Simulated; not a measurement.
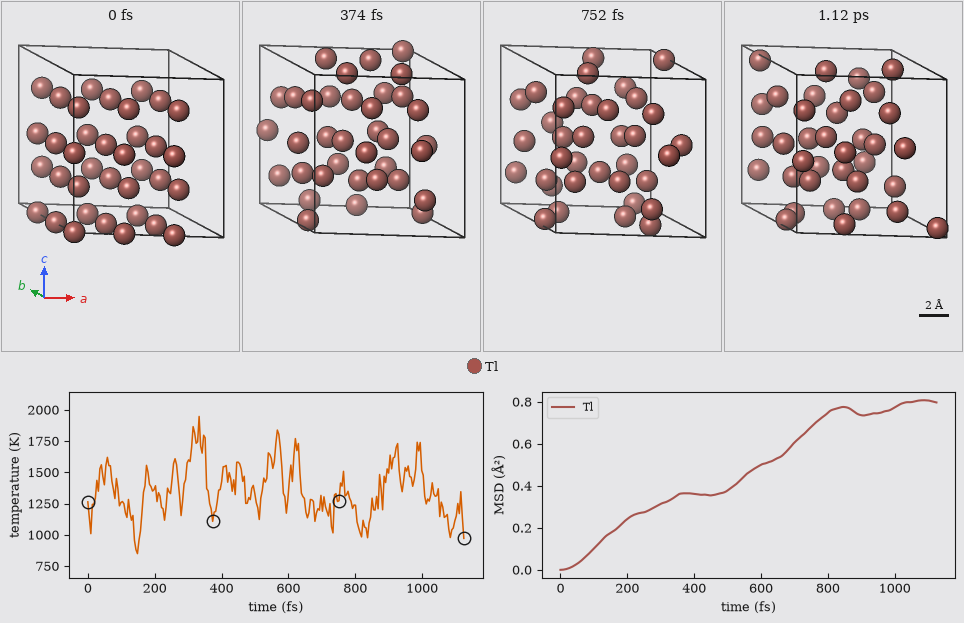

First-principles dynamics of a 36-atom cell of Tl, 1.12 ps long. The cell was cut from the hcp crystal. Frames and the history of the run. A spheres-only model of the simulation cell, seen slightly off an axis. Atoms that leave the cell re-enter on the other side.

Level of theory: DFT PBE, scalar-relativistic, plane waves, PAW. Run with plane-wave cutoff 420 eV; k-point mesh 1 × 1 × 1; Fermi-Dirac smearing 0.11 eV; volume 1.1 times that of the reference cell; Langevin thermostat (NVT); set temperature 1300 K; time step 4.5 fs; friction 0.02 per fs.

Input file:
```yaml
crystal:
  lattice:
    - [10.715068, 0.0, 0.0]
    - [-5.357534, 9.279521, 0.0]
    - [0.0, 0.0, 11.422262]
  atoms:
    - { symbol: Tl, position: [0.0, 0.0, 0.0] }
    - { symbol: Tl, position: [0.1111111, 0.2222222, 0.25] }
    - { symbol: Tl, position: [0.0, 0.0, 0.5] }
    - { symbol: Tl, position: [0.1111111, 0.2222222, 0.75] }
    - { symbol: Tl, position: [0.0, 0.3333333, 0.0] }
    - { symbol: Tl, position: [0.1111111, 0.5555556, 0.25] }
    - { symbol: Tl, position: [0.0, 0.3333333, 0.5] }
    - { symbol: Tl, position: [0.1111111, 0.5555556, 0.75] }
    - { symbol: Tl, position: [0.0, 0.6666667, 0.0] }
    - { symbol: Tl, position: [0.1111111, 0.8888889, 0.25] }
    - { symbol: Tl, position: [0.0, 0.6666667, 0.5] }
    - { symbol: Tl, position: [0.1111111, 0.8888889, 0.75] }
    - { symbol: Tl, position: [0.3333333, 0.0, 0.0] }
    - { symbol: Tl, position: [0.4444444, 0.2222222, 0.25] }
    - { symbol: Tl, position: [0.3333333, 0.0, 0.5] }
    - { symbol: Tl, position: [0.4444444, 0.2222222, 0.75] }
    - { symbol: Tl, position: [0.3333333, 0.3333333, 0.0] }
    - { symbol: Tl, position: [0.4444444, 0.5555556, 0.25] }
    - { symbol: Tl, position: [0.3333333, 0.3333333, 0.5] }
    - { symbol: Tl, position: [0.4444444, 0.5555556, 0.75] }
    - { symbol: Tl, position: [0.3333333, 0.6666667, 0.0] }
    - { symbol: Tl, position: [0.4444444, 0.8888889, 0.25] }
    - { symbol: Tl, position: [0.3333333, 0.6666667, 0.5] }
    - { symbol: Tl, position: [0.4444444, 0.8888889, 0.75] }
    - { symbol: Tl, position: [0.6666667, 0.0, 0.0] }
    - { symbol: Tl, position: [0.7777778, 0.2222222, 0.25] }
    - { symbol: Tl, position: [0.6666667, 0.0, 0.5] }
    - { symbol: Tl, position: [0.7777778, 0.2222222, 0.75] }
    - { symbol: Tl, position: [0.6666667, 0.3333333, 0.0] }
    - { symbol: Tl, position: [0.7777778, 0.5555556, 0.25] }
    - { symbol: Tl, position: [0.6666667, 0.3333333, 0.5] }
    - { symbol: Tl, position: [0.7777778, 0.5555556, 0.75] }
    - { symbol: Tl, position: [0.6666667, 0.6666667, 0.0] }
    - { symbol: Tl, position: [0.7777778, 0.8888889, 0.25] }
    - { symbol: Tl, position: [0.6666667, 0.6666667, 0.5] }
    - { symbol: Tl, position: [0.7777778, 0.8888889, 0.75] }
basis:
  ecutwfc: 420.0
kpoints:
  mp_grid: { grid: [1, 1, 1] }
hamiltonian:
  xc: pbe
scf:
  occupations: { method: fermi_dirac, width: 0.11 }
  lower_state_search: "off"
md:
  timestep: 4.5
  n_steps: 250
  ensemble: nvt_langevin
  temperature: 1300.0
  initial_velocities: maxwell_boltzmann
  seed: 513714
  friction: 0.02
```

Run as
```bash
dft run input.yaml --threads 4 --pin off --max-ram 10240MiB --backend cpu --events-out ev --progress --plain --runs-dir out
```

What do the frames and curves show?

Answer. In the second half of the run the atoms are, in the root-mean-square, this far from where they began (common drift taken out): Tl 0.83 Å. The potential energy sinks well below that of the force-free first frame, so the starting arrangement isn't stable at these settings: the atoms shift into a lower-energy one. With so coarse a k-point mesh for this cell that can be an artefact of the sampling. The mean temperature in the second half is 1331 K (standard deviation 203 K). The potential energy in the second half lies on average 66.8 meV per atom below the first frame.

Limits of the set-up: the k-point mesh may be coarse for a cell with partly filled bands.

Cost: the PBE dynamics run behind this (36 atoms in its input) took 11 min on 4 threads of Intel Xeon 6975P-C (Granite Rapids), with a peak memory of 1.4 GiB. The host was shared, and the program was a development build.
